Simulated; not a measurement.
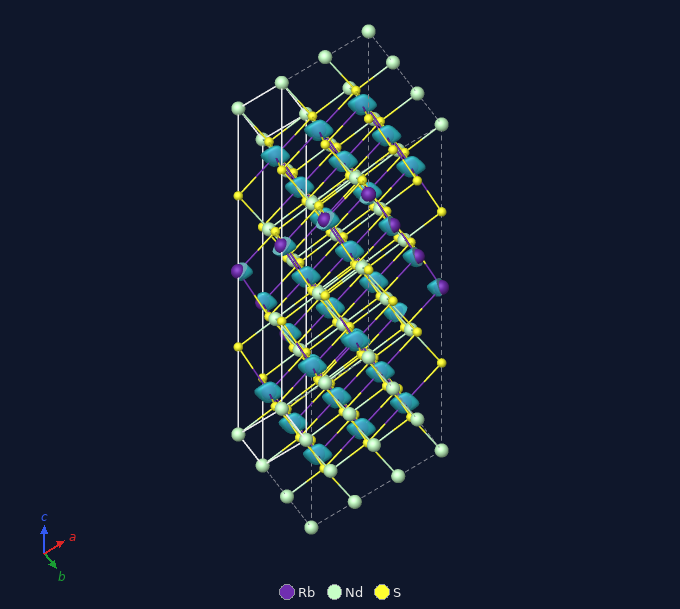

Bond-valence mismatch map for Rb+ in RbNdS$_{2}$ (R-3m): the teal surface encloses the points where |V − 1| < 0.5 v.u. (3×3×1 cells, view from a free direction). Pale faces close the region where the drawn box cuts it.

At each point the valence sum V of a Rb+ ion is computed from the anions within 5 Å (s = exp((R0 − d)/b), R0 fitted to published crystal structures with b = 0.37 Å; R0: Rb+–S 2.682 Å). Points too close to the other cations are excluded (3.1 Å from Nd). The other Rb+ ions are ignored. This is an empirical screen for pathways, not an energy calculation.

The cell is taken from the end point of a relaxation at fixed volume with DFT PBE, scalar-relativistic, plane waves, PAW.

```
CELL_PARAMETERS angstrom
4.20391 0.00000 0.00000
-2.10196 3.64069 0.00000
0.00000 0.00000 22.79388
ATOMIC_POSITIONS crystal
Rb 0.66667 0.33333 0.83333
Nd 0.00000 0.00000 0.00000
S 0.33333 0.66667 0.93486
S 0.00000 0.00000 0.73180
Rb 0.33333 0.66667 0.16667
Nd 0.66667 0.33333 0.33333
S 0.00000 0.00000 0.26820
S 0.66667 0.33333 0.06514
Rb 0.00000 0.00000 0.50000
Nd 0.33333 0.66667 0.66667
S 0.66667 0.33333 0.60153
S 0.33333 0.66667 0.39847
```

How are the low-mismatch regions connected (counting the regions that come within 0.6 Å of a Rb site)?

No path at this level: the regions are isolated pockets that do not connect across cells.

At which mismatch do paths open?

No path opens below 0.7 v.u. These are grid estimates, good to about 0.1 v.u.

What is the valence sum at the Rb sites themselves?

0.98 v.u., against the formal 1.

Run time: the PBE fixed-volume relaxation behind this (4 atoms in its input) needed 3.4 min of wall time on 2 threads (processor not recorded). Launch command: `dft run input.yaml --threads 2 --pin off --max-ram 2662MiB --backend cpu --events-out ev --progress --plain --runs-dir out`. The program was a development build.
